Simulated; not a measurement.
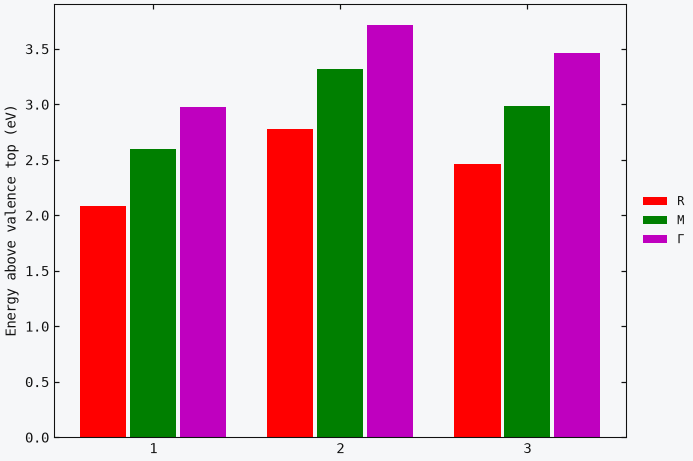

Lowest conduction level at each named k point, counted from the valence-band top at R, by several methods on one cell of cubic perovskite-type RbPbCl3, space group Pm-3m (No. 221), 5 atoms in the cell, relaxed with r2SCAN; cubic a = 5.658 Å. All runs are without spin-orbit coupling and carry no moments.

**Which column is which method? They are r2SCAN, PBE and HSE06.**

1 is PBE; 2 is HSE06; 3 is r2SCAN.

```csv
method,program,R (eV),M (eV),Γ (eV)
PBE,unnamed code,2.08,2.60,2.98
r2SCAN,unnamed code,2.46,2.99,3.46
HSE06,unnamed code,2.78,3.32,3.72
```

**Does HSE06 shift these levels rigidly from PBE?**

The shifts are +0.70 eV at R, +0.72 eV at M and +0.74 eV at Γ, and at points that aren't plotted +0.74 eV (X): over the named points that both runs hold, a spread of 0.04 eV on a mean of 0.72 eV, so one shift describes them well.

Settings. PBE: built-in PAW set, 4×4×4 k mesh, 420 eV cutoff, Fermi-Dirac smearing of 0.02 eV. r2SCAN: built-in PAW set, 4×4×4 k mesh, 500 eV cutoff, fixed occupations. HSE06: built-in PAW set, 4×4×4 k mesh, 420 eV cutoff, fixed occupations.

Spin-orbit coupling is left out, which matters for Pb. The cell was built by a generator and needn't be a form met in nature. r2SCAN and HSE06: the PAW data sets were made with another functional.

Wall time of the runs with 5 atoms in the input: PBE single point, 3.9 s; r2SCAN single point, 10 s; HSE06 single point, 2.7 min. They ran on 4 threads of AMD EPYC (Zen 3). The times give a sense of scale, and aren't a controlled comparison. The hosts were shared, so the times are rough. The program was a development build.
